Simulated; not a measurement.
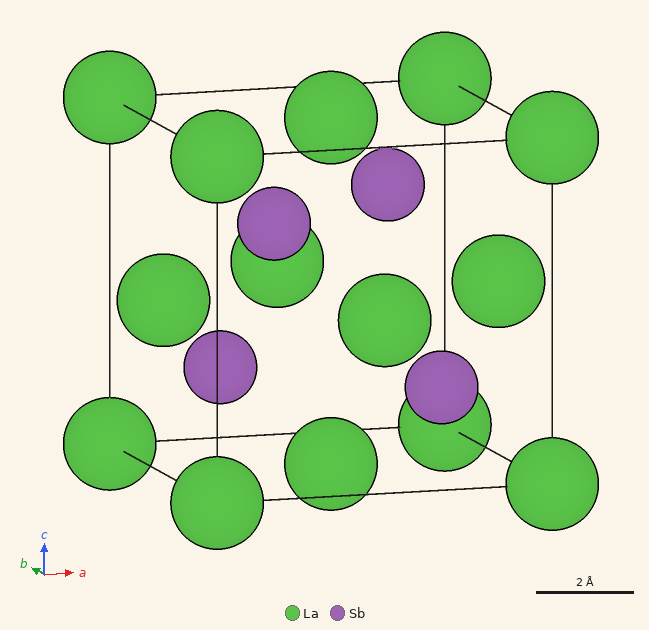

We look at a spheres-only model of the crystal slightly off an axis. Atoms at the boundary of the conventional unit cell (the box) are drawn once for each face, edge or corner they touch.

LaSb, zinc blende (sphalerite type), space group F-43m (No. 216), a = 7.274 Å, b = 7.274 Å, c = 7.274 Å, α = 90.00°, β = 90.00°, γ = 90.00°. Starting structure: a structure type filled with these elements by a generator (whether the compound takes this form wasn't checked). Earlier steps of the study may have refined or changed the cell and positions. It was run through an electronic-structure code as a DFT input.

This one geometry was computed with an electronic-structure code (DFT, plane waves, PAW) at six levels of theory: PBE with spin-orbit coupling, PBE0, Hartree-Fock, r2SCAN, LDA and PBE. It was relaxed beforehand with r2SCAN.

**Which level gives the highest pressure at this volume, and what does that say about its equilibrium volume?**

Highest: Hartree-Fock (4.3 GPa), which points to the largest equilibrium volume. Lowest, with the smallest volume: LDA (-2.2 GPa). Levels within 0.5 GPa of each other can't be told apart.

**How does the band gap change with the level of theory?**

PBE with spin-orbit coupling: a gap of 1.22 eV, indirect, though the smallest direct gap is only 3 meV larger; LDA: a gap of 1.23 eV, direct; PBE: a gap of 1.31 eV, direct; r2SCAN: a gap of 1.54 eV, direct; PBE0: a gap of 2.48 eV, direct; Hartree-Fock: a gap of 6.66 eV, indirect, though the smallest direct gap is only 7 meV larger.

**Collect the results in a table.**

| level | cutoff (eV) | k-mesh of the run's cell | gap (eV) | pressure (GPa) |
| --- | --- | --- | --- | --- |
| PBE with spin-orbit coupling | 420 | 6×6×6 | 1.22 | 0.1 |
| PBE0 | 420 | 4×4×4 | 2.48 | -0.1 |
| Hartree-Fock | 420 | 4×4×4 | 6.66 | 4.3 |
| r2SCAN | 500 | 6×6×6 | 1.54 | 0.0 |
| LDA | 420 | 6×6×6 | 1.23 | -2.2 |
| PBE | 420 | 6×6×6 | 1.31 | 0.1 |

Gaps are taken on the k-mesh, the band path or extra points of each run.

Time and hardware: 6 timed runs behind this (inputs of 2 atoms) took 1.8 to 59 s of wall time each (median 6.3 s), on 2 threads (processor not recorded). For example: LDA single point, 1.8 s; PBE band structure, 3.2 s; r2SCAN single point, 4.1 s; PBE0 single point, 47 s. This isn't a like-for-like benchmark. The program was a development build.
